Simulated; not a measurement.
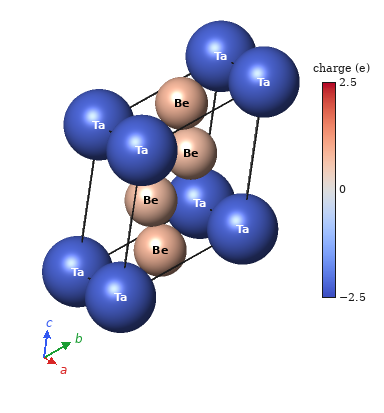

The crystal in a spheres-only representation, seen slightly off an axis. The parallelepiped is the simulation cell. The atoms of this TaBe$_{3}$ cell are coloured by their Bader charge.

Electronic-structure method: DFT, PAW plane waves, r2SCAN. Parameters: cutoff 500 eV, 11×11×11 k-points, Fermi-Dirac smearing of 0.1 eV, no spin polarisation. The pressure of the cell is 12 GPa.

Question: Interpret the colouring.

Answer: Most positive: Be; most negative: Ta. Charges: about Ta -2.2 e; Be +0.7 to +0.8 e.

The geometry is that of a generated cell, made by putting these elements into a known structure type (the compound may or may not exist in this form), without relaxation. The program was used for an electronic-structure calculation on it.

At this level of theory the cell isn't at rest (compressed, at 12 GPa), so its distances can differ from those at equilibrium, the more so the softer the solid.

Run time: the run behind this (4 atoms in its input) took 1.9 min (wall time) on one thread (processor not recorded). The program was a development build.
